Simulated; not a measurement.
**Two runs on VClO**

System: VClO (6 atoms in the cell).
Method of the first run: DFT with r2SCAN, PAW plane waves, spin-polarised.

The structure is a cell in which some sites were substituted by a generator. Text and figures count atoms from 1; the logs count them from 0 in places.

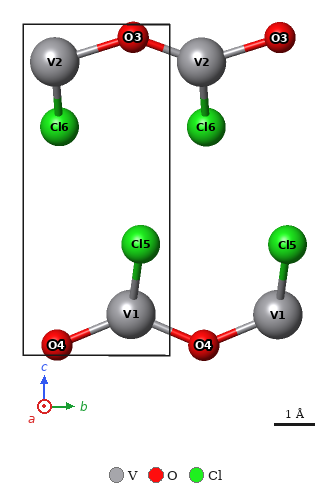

Figure 1. The input geometry (ball-and-stick view of the cell of the calculation, set on other vectors, repeated 1 × 2 × 1, along the a axis; atoms are numbered from 1 in the order of the input).

### Input, the first run
```yaml
crystal:
  lattice:
    - [3.676308, -0.068809, -7.7e-05]
    - [-0.061609, 3.342419, 0.108356]
    - [-0.000171, 0.270089, 8.298885]
  atoms:
    - { symbol: V, position: [0.264574, 0.261186, 0.124185], spin: 1.7 }
    - { symbol: V, position: [0.784242, 0.718221, 0.886488], spin: 1.3 }
    - { symbol: O, position: [0.250267, 0.778989, 0.961204] }
    - { symbol: O, position: [0.768818, 0.28377, 0.031121] }
    - { symbol: Cl, position: [0.198803, 0.738339, 0.335869] }
    - { symbol: Cl, position: [0.751915, 0.251219, 0.690269] }
kpoints:
  mp_grid: { grid: [5, 5, 2], shift: [0.0, 0.5, 0.5] }
magnetization:
  spin_polarized: true
scf:
  occupations: { method: methfessel_paxton, width: 0.0154 }
hamiltonian:
  pseudopotentials: { kind: paw }
  xc: r2scan
basis:
  ecutwfc: 500
output:
  forces: true
  stress: true
  eigenvalues: true
```

Launched with:
```bash
dft run input.yaml --threads 1 --pin off --max-ram 2560MiB --backend cpu --events-out ev --progress --plain --runs-dir out
```

Hardware: 1 thread of Intel Xeon (Sapphire Rapids), 64 GiB of memory available, shared host.

### Output, shortened to warnings, some set-up lines, iterations and results (the first run)
```
Basis set: ecut = 500 eV, 2563 PW (Γ), exchange–correlation on 108×100×256 points (64 copies of the dense FFT grid, shifted against one another)
Symmetry: 1 space group operations
k-points: 25 of 50 (time reversal used)
Initial density: superposition of atomic densities (chi_scale 0.1, normalization cell, long waves kept (reshape's long-wave potential 0.57 eV rms))
[...]
SCF iter   1: F=—  HF=-9146.432293 eV  |F-HF|=—  |Δ(HF+E_count)|=         —  Δρ=7.80e-2 (↑7.80e-2 ↓3.40e-2)  dr2=2.94e1  dr2_τ=2.50e-1  dr2_m=1.09e0  M=4.000 μB ∫|m|=4.168 μB …
SCF iter   2: F=—  HF=-9146.801519 eV  |F-HF|=—  |Δ(HF+E_count)|=   3.69e-1  Δρ=3.32e-2 (↑3.32e-2 ↓2.64e-2)  dr2=1.34e1  dr2_τ=2.68e-2  dr2_m=4.67e-2  M=4.000 μB ∫|m|=4.221 …
SCF iter   3: F=—  HF=-9146.228744 eV  |F-HF|=—  |Δ(HF+E_count)|=   5.73e-1  Δρ=1.51e-2 (↑1.44e-2 ↓1.51e-2)  dr2=3.35e0  dr2_τ=8.71e-3  dr2_m=2.03e-2  M=4.000 μB ∫|m|=4.197 …
SCF iter   4: F=—  HF=-9145.856900 eV  |F-HF|=—  |Δ(HF+E_count)|=   3.72e-1  Δρ=1.25e-2 (↑1.18e-2 ↓1.25e-2)  dr2=1.45e0  dr2_τ=7.33e-3  dr2_m=4.25e-3  M=4.000 μB ∫|m|=4.214 …
SCF iter   5: F=—  HF=-9145.681988 eV  |F-HF|=—  |Δ(HF+E_count)|=   1.75e-1  Δρ=8.68e-3 (↑7.84e-3 ↓8.68e-3)  dr2=5.66e-1  dr2_τ=2.86e-3  dr2_m=3.45e-3  M=4.000 μB ∫|m|=4.276 …
[... 22 lines ...]
SCF iter  28: F=—  HF=-9145.764278 eV  |F-HF|=—  |Δ(HF+E_count)|=   2.26e-7  S|Δr|=    0.00e0  Δρ=7.89e-6 (↑7.62e-6 ↓7.89e-6)  dr2=5.77e-7  dr2_τ=3.63e-9  dr2_m=6.58e-9  …
SCF iter  29: F=—  HF=-9145.764277 eV  |F-HF|=—  |Δ(HF+E_count)|=   2.90e-8  S|Δr|=    0.00e0  Δρ=7.50e-6 (↑7.50e-6 ↓6.77e-6)  dr2=3.26e-7  dr2_τ=3.15e-9  dr2_m=1.09e-9  …
SCF iter  30: F=—  HF=-9145.764278 eV  |F-HF|=—  |Δ(HF+E_count)|=   6.60e-8  S|Δr|=    0.00e0  Δρ=4.37e-6 (↑4.37e-6 ↓3.66e-6)  dr2=1.06e-7  dr2_τ=6.79e-10  dr2_m=8.21e-10  …
SCF iter  31: F=-9145.764278 eV  HF=-9145.764278 eV  |F-HF|=3.11e-9  |Δ(HF+E_count)|=   8.52e-9  S|Δr|=    0.00e0  Δρ=2.75e-6 (↑2.74e-6 ↓2.75e-6)  dr2=4.44e-8  dr2_τ=4.25e-10 …
SCF 1 converged in 31 iterations: F = -9145.764278 eV  dr2 = 4.44e-8
this state was not tested for a lower state beside it, because cold or Methfessel-Paxton smearing, or corrected tetrahedra, fill the levels in a way that the test cannot read (fill_not_monotonic; see scf.lower_state_search)
SCF converged after 31 iterations
Magnetization: 4.0000 μB (28.0000 up, 24.0000 down)
Absolute magnetization: 4.2220 μB (∫|ρ↑−ρ↓|, with the PAW one-centre terms)
Spin contamination: 0.0324 ħ² per cell (⟨S²⟩ above its minimum at these occupations)
Per-site moments (μB) at R_I (Å): [(1.6592936152356907, 0.817385300537486), (1.3472418618898598, 0.7521236424957309), (-0.03718915977337553, 0.7551767008668616), (-0.018135625335134558, 0.7521236424957309), (-0.0033662069358431127, 0.9914107777924552), (0.001464174217367394, 0.9607517586718789)]
Free energy (F): -9145.764278 eV
Harris-Foulkes:  -9145.764278 eV  (|F-HF|=3.11e-9)
Internal energy: -9145.764286 eV  (E = F + TS)
E sigma→0 (E₀):  -9145.764280 eV
Entropy (-TS):   0.000008 eV (0.001 meV/atom)
Fermi energy:    6.794009 eV
Step filling:    the computed levels leave a gap of 0.0722 eV = 4.7 smearing widths at the electron count; against every level under it full and every level over it empty, smearing changes F+E_penalty+E_count by +6.79e-4 meV and its σ→0 estimate by -1.36e-3 meV
--- Per-component energies (eV) ---
  E_band       = -655.199776
  E_kinetic    = 1344.163865
  E_local      = -6850.921651  (includes V_loc(G=0)·N_el)
  E_nonlocal   = 65.360171
  E_hartree    = 3028.403367
  E_xc         = -606.844623
  E_vxc        = -846.221678  (∫ρ·V_xc dr)
  E_paw        = -3898.698613  (= ΣΔE_a)
  E_vpaw       = -476.212831  (= ΣTr[D̂ρ^β])
  E_aug_tail   = 0.002423  (compensation charges beyond the density's cutoff)
  E_vtau       = 51.833106  (kinetic-family band-sum trace: ∫τ·v_τ [+ j·A + Jᵃ·Aᵃ] dr)
  E_ewald      = -2226.360968
  E_core_change = -0.868257  (= ΣΔE_core)
  E_smearing   = 0.000008  (= −TS)
  E_closure    = 0.000000  (closes the sum)
  Σ components = -9145.764278   (vs F -9145.764278, Δ=0.00e0)
--- Forces (eV/Å), atoms counted from 1 ---
  atom   1  V     -0.20354811    -0.10149495    -0.43039953
  atom   2  V     -1.01763280     2.32977887    -0.74638090
  atom   3  O      1.51983359    -0.06467278     0.41819538
  atom   4  O     -0.59390208    -2.22662778     2.23372890
  atom   5  Cl     0.27405464    -0.15145425    -0.80465055
  atom   6  Cl     0.02124000     0.21444620    -0.67054323
  max |Σ_I F_I| component: 4.99e-5 eV/Å
--- Stress (GPa, compression-positive) ---
        0.575145       1.985524       1.120527
        1.985540       3.298224      -6.220247
        1.120430      -6.220268       0.365973
  P = ⅓ Tr σ = 1.4131 GPa (14.131 kbar)
```

The input of the second run differs as follows (lines with − go, lines with + come):
```diff
+  hubbard: { sites: [{ species: V, l: d, u_eff: 1.0 }], double_counting: fll }
```

How does the second run compare with the first run?

The total energies belong to different models, so their difference says nothing on which is more stable or more accurate. The pressure goes from 1.41 to 2.95 GPa. The largest force goes from 3.209 to 3.739 eV/Å. The SCF takes 33 iterations against 31.

### Output, shortened to warnings, some set-up lines, iterations and results (the second run)
```
Basis set: ecut = 500 eV, 2563 PW (Γ), exchange–correlation on 108×100×256 points (64 copies of the dense FFT grid, shifted against one another)
Symmetry: 1 space group operations
k-points: 25 of 50 (time reversal used)
Initial density: superposition of atomic densities (chi_scale 0.1, normalization cell, long waves kept (reshape's long-wave potential 0.57 eV rms))
[...]
SCF iter   1: F=—  HF=-9150.269898 eV  |F-HF|=—  |Δ(HF+E_count)|=         —  Δρ=1.53e-1 (↑1.53e-1 ↓5.84e-2)  dr2=1.23e2  dr2_τ=6.62e-1  dr2_m=2.58e0  M=4.000 μB ∫|m|=5.739 μB …
SCF iter   2: F=—  HF=-9144.129261 eV  |F-HF|=—  |Δ(HF+E_count)|=    6.14e0  Δρ=3.64e-2 (↑3.64e-2 ↓2.49e-2)  dr2=7.11e0  dr2_τ=2.80e-1  dr2_m=2.26e-1  M=4.000 μB ∫|m|=4.636 …
SCF iter   3: F=—  HF=-9144.384317 eV  |F-HF|=—  |Δ(HF+E_count)|=   2.55e-1  Δρ=2.57e-2 (↑2.57e-2 ↓1.62e-2)  dr2=4.43e0  dr2_τ=1.47e-2  dr2_m=1.37e-1  M=4.000 μB ∫|m|=4.603 …
SCF iter   4: F=—  HF=-9144.366228 eV  |F-HF|=—  |Δ(HF+E_count)|=   1.81e-2  Δρ=1.96e-2 (↑1.96e-2 ↓1.10e-2)  dr2=2.35e0  dr2_τ=1.02e-2  dr2_m=9.86e-2  M=4.000 μB ∫|m|=4.555 …
SCF iter   5: F=—  HF=-9144.344763 eV  |F-HF|=—  |Δ(HF+E_count)|=   2.15e-2  Δρ=1.35e-2 (↑1.35e-2 ↓9.21e-3)  dr2=1.07e0  dr2_τ=4.82e-3  dr2_m=5.90e-2  M=4.000 μB ∫|m|=4.496 …
[... 24 lines ...]
SCF iter  30: F=—  HF=-9144.560548 eV  |F-HF|=—  |Δ(HF+E_count)|=   1.63e-6  S|Δr|=    0.00e0  Δρ=1.37e-5 (↑1.37e-5 ↓8.88e-6)  dr2=8.77e-7  dr2_τ=5.11e-9  dr2_m=1.19e-8  …
SCF iter  31: F=—  HF=-9144.560548 eV  |F-HF|=—  |Δ(HF+E_count)|=   2.53e-7  S|Δr|=    0.00e0  Δρ=9.82e-6 (↑9.82e-6 ↓8.24e-6)  dr2=4.16e-7  dr2_τ=2.39e-9  dr2_m=1.90e-9  …
SCF iter  32: F=—  HF=-9144.560548 eV  |F-HF|=—  |Δ(HF+E_count)|=   3.71e-7  S|Δr|=    0.00e0  Δρ=6.92e-6 (↑6.92e-6 ↓5.68e-6)  dr2=1.54e-7  dr2_τ=1.23e-9  dr2_m=1.27e-9  …
SCF iter  33: F=-9144.560548 eV  HF=-9144.560548 eV  |F-HF|=2.82e-8  |Δ(HF+E_count)|=   7.00e-8  S|Δr|=    0.00e0  Δρ=4.73e-6 (↑4.73e-6 ↓3.48e-6)  dr2=4.81e-8  dr2_τ=5.44e-10 …
SCF 1 converged in 33 iterations: F = -9144.560548 eV  dr2 = 4.81e-8
this state was not tested for a lower state beside it, because cold or Methfessel-Paxton smearing, or corrected tetrahedra, fill the levels in a way that the test cannot read (fill_not_monotonic; see scf.lower_state_search)
SCF converged after 33 iterations
Magnetization: 4.0000 μB (28.0000 up, 24.0000 down)
Absolute magnetization: 4.1835 μB (∫|ρ↑−ρ↓|, with the PAW one-centre terms)
Spin contamination: 0.0260 ħ² per cell (⟨S²⟩ above its minimum at these occupations)
Per-site moments (μB) at R_I (Å): [(1.604180264796064, 0.817385300537486), (1.404601705827793, 0.7521236424957309), (-0.02324084703944182, 0.7551767008668616), (-0.008870294474526245, 0.7521236424957309), (-0.004500637487509588, 0.9914107777924552), (0.004669929449595413, 0.9607517586718789)]
Free energy (F): -9144.560548 eV
Harris-Foulkes:  -9144.560548 eV  (|F-HF|=2.82e-8)
Internal energy: -9144.560548 eV  (E = F + TS)
E sigma→0 (E₀):  -9144.560548 eV
Fermi energy:    6.646462 eV
Step filling:    the computed levels leave a gap of 0.2621 eV = 17.0 smearing widths at the electron count; against every level under it full and every level over it empty, smearing changes F+E_penalty+E_count by +6.61e-33 meV and its σ→0 estimate by -2.35e-31 meV
--- Per-component energies (eV) ---
  E_band       = -657.174557
  E_kinetic    = 1344.525274
  E_local      = -6849.179363  (includes V_loc(G=0)·N_el)
  E_nonlocal   = 65.033347
  E_hartree    = 3026.850308
  E_xc         = -607.253765
  E_vxc        = -846.583425  (∫ρ·V_xc dr)
  E_hubbard    = 1.138224  (on-site DFT+U / exact-exchange correction)
  E_vhub       = -1.043552  (the Hubbard potential's part of the band-sum identity)
  E_paw        = -3898.447778  (= ΣΔE_a)
  E_vpaw       = -475.379480  (= ΣTr[D̂ρ^β])
  E_aug_tail   = 0.002429  (compensation charges beyond the density's cutoff)
  E_vtau       = 51.743309  (kinetic-family band-sum trace: ∫τ·v_τ [+ j·A + Jᵃ·Aᵃ] dr)
  E_ewald      = -2226.360968
  E_core_change = -0.868257  (= ΣΔE_core)
  E_smearing   = 0.000000  (= −TS)
  E_closure    = 0.000000  (closes the sum)
  Σ components = -9144.560548   (vs F -9144.560548, Δ=0.00e0)
--- Forces (eV/Å), atoms counted from 1 ---
  atom   1  V     -0.14251798    -0.01524920    -0.74191168
  atom   2  V     -1.36149965     2.83993187    -1.16343578
  atom   3  O      1.83586948    -0.24420353     0.84726631
  atom   4  O     -0.59592135    -2.57274701     2.64725079
  atom   5  Cl     0.24330927    -0.17232299    -0.71798638
  atom   6  Cl     0.02078644     0.16447397    -0.87131287
  max |Σ_I F_I| component: 1.30e-4 eV/Å
--- Stress (GPa, compression-positive) ---
        2.450305       2.255833       1.443893
        2.255845       4.787497      -6.727831
[...]
```

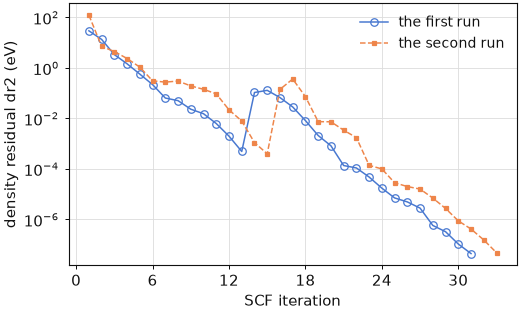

Figure 2. Convergence of the two runs: density residual dr2 against the SCF iteration. The first run takes 31 iterations in all, and the second run takes 33.

### The two runs side by side

```tsv
quantity	the first run	the second run
outcome	converged	converged
free energy per atom (eV)	−1524.2940	−1524.0934
net moment of the cell (μB)	4.00	4.00
absolute moment of the cell (μB)	4.22	4.18
pressure (GPa)	1.41	2.95
largest force (eV/Å)	3.209	3.739
SCF iterations	31	33
irreducible k-points	25	25
plane waves at Γ	2563	2563
gap on the mesh (eV)	–	0.26
wall time (shared host)	86 s	95 s
```

For both runs: Warnings: the state was not tested for a lower one.
